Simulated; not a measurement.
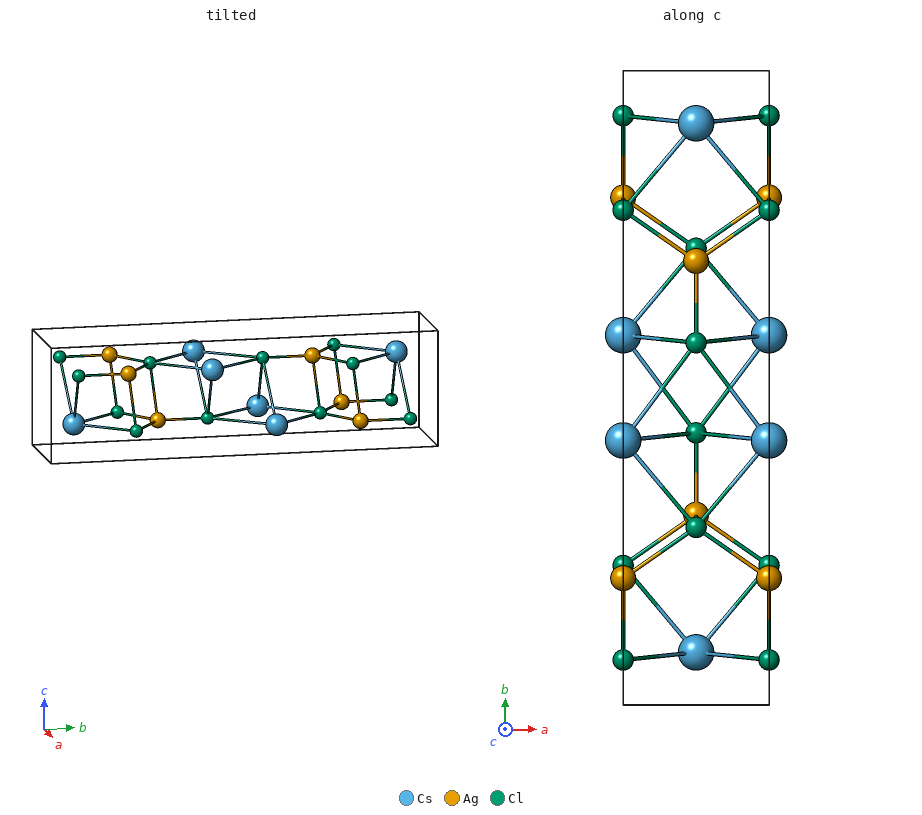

A ball-and-stick rendering, viewed slightly off an axis and along the c axis. Lines trace the edges of the conventional unit cell. Cell: a = 4.40 Å, b = 19.14 Å, c = 5.72 Å, α = 90.00°, β = 90.00°, γ = 90.00°.

The geometry is that of a generated cell, made by putting these elements into a known structure type (the compound may or may not exist in this form), without relaxation. The program was used for an electronic-structure calculation on it.

Caption:

The stoichiometry is CsAgCl2. Its lattice is base-centred orthorhombic, its space group Cmcm (No. 63). It has 16 atoms to the cell (4 Cs, 4 Ag, 8 Cl). Cs sits among eight Cl in a distorted cubic arrangement at about 3.4 to 3.7 Å. Around each Ag lie five Cl in a distorted trigonal bipyramidal arrangement at about 2.5 to 2.9 Å. Cl takes two kinds of site: 4c with six Cs and one Ag (about 3.6 to 3.7 Å to Cs, 2.5 Å to Ag); 4c with four Ag and two Cs in a distorted octahedral arrangement (about 2.7 to 2.9 Å to Ag, 3.4 Å to Cs). With all bonds counted the structure is a three-dimensional framework. Leaving out the bonds to Cs, what remains is AgCl2 layers parallel to (010).

Computed with DFT, PAW plane waves, PBE. Settings: plane-wave cutoff 420 eV, k-points about 0.24 Å⁻¹ apart, cold smearing of 0.037 eV, no spin polarisation.

How large a gap does the method give, if there is one?

A semiconductor at this level, with a gap of 2.41 eV on the k-mesh.

State the Bader charges by element.

Cs +0.85 e; Ag +0.52 e; Cl -0.73 to -0.64 e.

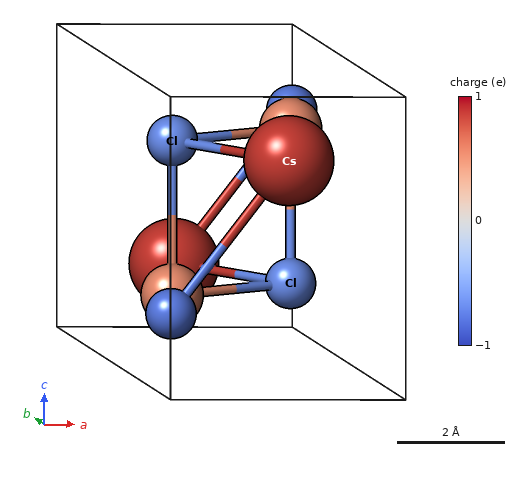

The atoms coloured by those charges. The run's cell of 8 atoms is drawn, so axes and origin can differ from the first picture.

Is the structure relaxed at this level of theory?

No. The largest force is 0.27 eV/Å. The pressure is 1.0 GPa, so the cell would expand. The stress isn't hydrostatic: its largest component is 1.7 GPa in size.

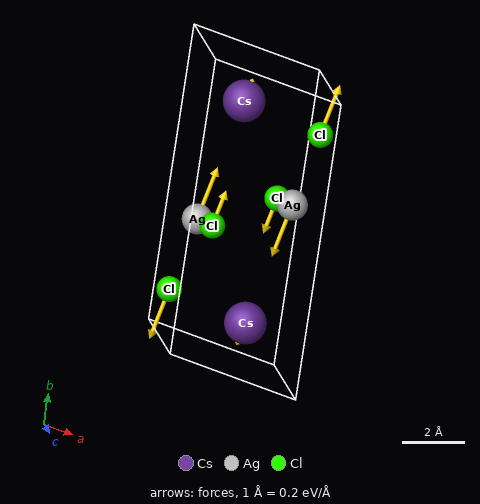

The forces as arrows. The run's cell of 8 atoms is drawn, so axes and origin can differ from the first picture.

The run behind this (8 atoms in its input) took 89 s of wall time on one thread (processor not recorded). The program was a development build.
